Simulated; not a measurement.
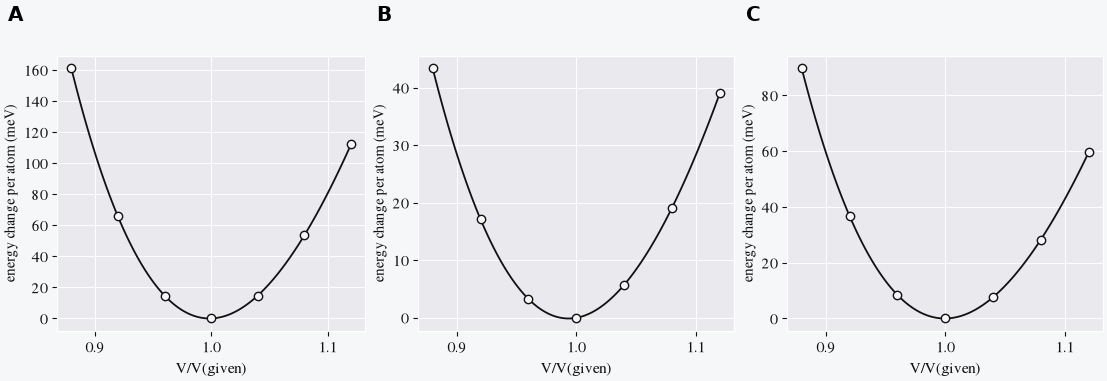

Each panel shows the energy change per atom against V/V(given) for one of these solids: As, Cmce (No. 64), 21.7 Å³/atom; Cr, P6_3/mmc (No. 194), 11.5 Å³/atom; Sc, Pm-3m (No. 221), 24.9 Å³/atom.

Method: plane-wave DFT, scalar-relativistic PAW made under PBE with cores redone for the functional, no dispersion; the given relaxed cell is scaled uniformly, energy at zero smearing counts from the unscaled cell, pressure at the given Fermi-Dirac smearing is positive in compression. Level: PBEsol, no spin polarisation.

Question: Match the panels to the solids.

Answer: A is Cr (energy change per atom from 0 meV to 161 meV, V0 11.48 Å³/atom, B0 257 GPa); B is Sc (energy change per atom from 0.00 meV to 43.39 meV, V0 24.69 Å³/atom, B0 36.9 GPa); C is As (energy change per atom from 0.00 meV to 89.76 meV, V0 21.72 Å³/atom, B0 74 GPa).

For As, limits of the calculation: bonds stretch with the cell, so the curve is stiffer than the relaxed crystal.

For Cr, limits of the calculation: held non-magnetic: a magnetic state may lie lower.

Run times: 21 timed runs behind this (PBEsol equation of state) needed 0.55 to 21 s of wall time each (median 1.6 s), on 2 threads of Arm Neoverse V2 (where recorded). Some hosts were shared with other jobs. The program was a development build.
